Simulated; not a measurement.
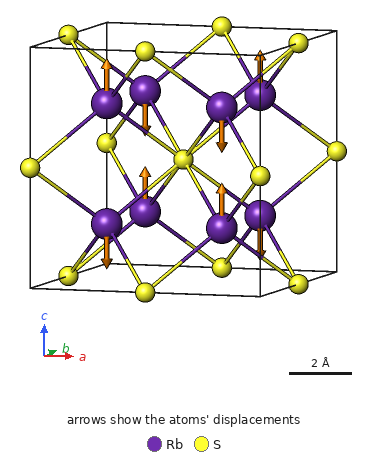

The lowest optical mode of crystalline Rb2S (a generated structure), space group Fm-3m (No. 225), at the zone centre. The orange arrows are the displacements of the atoms (eigenvector over the root of the mass), of arbitrary overall length and sign. The picture is a ball-and-stick view of the conventional cell (4 times the calculation's cell), seen slightly off an axis. Lengths and directions refer to the drawn axes.

These are results of an electronic-structure code, DFT PBE, scalar-relativistic, plane waves, PAW, not measurements.

Input
```yaml
crystal:
  lattice:
    - [0.0, 3.9165076047, 3.9165076047]
    - [3.9165076047, 0.0, 3.9165076047]
    - [3.9165076047, 3.9165076047, 0.0]
  atoms:
    - { symbol: Rb, position: [0.75, 0.75, 0.75] }
    - { symbol: Rb, position: [0.25, 0.25, 0.25] }
    - { symbol: S, position: [0.5, 0.5, 0.5] }
basis:
  ecutwfc: 420
kpoints:
  mp_grid: { grid: [6, 6, 6] }
hamiltonian:
  xc: pbe
scf:
  occupations: { method: fixed }
output:
  eigenvalues: true
phonons:
  method: dfpt
  dielectric: true
  rigid_motions: translations
  eigenvectors: true
  qmesh: [2, 2, 2]
  temperatures: { t_max: 1000, t_step: 100 }
  qpath:
    path:
      - [[0.0, 0.0, 0.0], [0.5, 0.0, 0.5], [0.625, 0.25, 0.625]]
      - [[0.375, 0.375, 0.75], [0.0, 0.0, 0.0], [0.5, 0.5, 0.5], [0.5, 0.25, 0.75], [0.5, 0.0, 0.5]]
    npoints: 8
```

Run as
```bash
dft run input.yaml --threads 1 --pin off --max-ram 2048MiB --backend cpu --events-out ev --progress --plain --runs-dir out
```

Frequencies are those without the non-analytic (LO–TO) term.

> Is this crystal at a minimum with respect to the drawn distortion?

Yes: this softest mode has a real frequency, and so have all others here. That speaks for this wave vector alone: the rest of the zone isn't judged here. This is the T₂g mode (triply degenerate; one member of the set is drawn) at 9.8 meV, the lowest optical level, Raman-active by symmetry. The S atoms stay at rest; atoms of one kind move against one another, with no net shift of their sublattice.

The PBE phonon run behind this took 1.7 min of wall time on one thread of Arm Neoverse V2, with a peak memory of 0.71 GiB. The host was shared, and the program was a development build.
